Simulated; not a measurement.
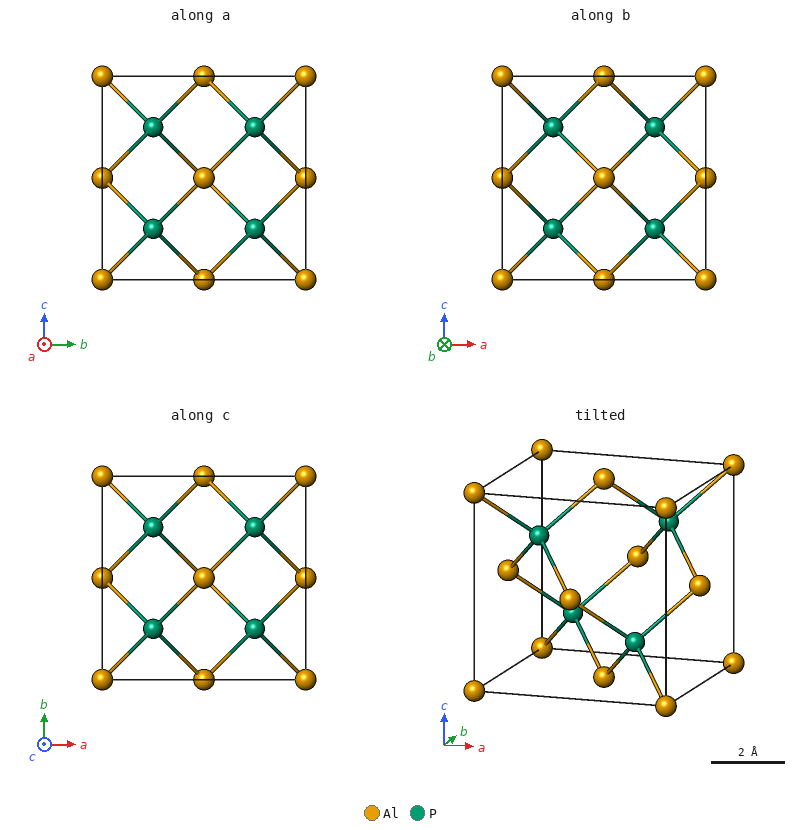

Crystal structure, ball-and-stick style, seen along the a axis, along the b axis, along the c axis and slightly off an axis. Thin lines show the conventional unit cell, with boundary atoms drawn in all their periodic places.

Lattice parameters: a = 5.6429 Å, b = 5.6429 Å, c = 5.6429 Å, α = 90.000°, β = 90.000°, γ = 90.000°.

Convert the drawing into a CIF in P1 with every atom of the cell.

```cif
data_structure
_symmetry_space_group_name_H-M 'P 1'
_symmetry_Int_Tables_number 1
_cell_length_a 5.6429
_cell_length_b 5.6429
_cell_length_c 5.6429
_cell_angle_alpha 90.000
_cell_angle_beta 90.000
_cell_angle_gamma 90.000
_cell_volume 179.68
loop_
_atom_site_label
_atom_site_type_symbol
_atom_site_fract_x
_atom_site_fract_y
_atom_site_fract_z
_atom_site_occupancy
Al1 Al 0.0000 0.0000 0.0000 1
P1 P 0.2500 0.2500 0.7500 1
Al2 Al 0.0000 0.5000 0.5000 1
P2 P 0.2500 0.7500 0.2500 1
Al3 Al 0.5000 0.0000 0.5000 1
P3 P 0.7500 0.2500 0.2500 1
Al4 Al 0.5000 0.5000 0.0000 1
P4 P 0.7500 0.7500 0.7500 1
```

The structure was taken from a structure type filled with these elements by a generator (whether the compound takes this form wasn't checked). The cell was then strained or its atoms displaced on purpose. A calculation with the program used it as input.

The run behind this (2 atoms in its input) took 14 s of wall time on 2 threads of AMD EPYC 7R13 (Zen 3), with a peak memory of 0.88 GiB. Command: `dft run input.yaml --threads 2 --pin off --max-ram 20275MiB --backend cpu --events-out ev --progress --plain --runs-dir out`. The host was shared with other jobs. The program was a development build.
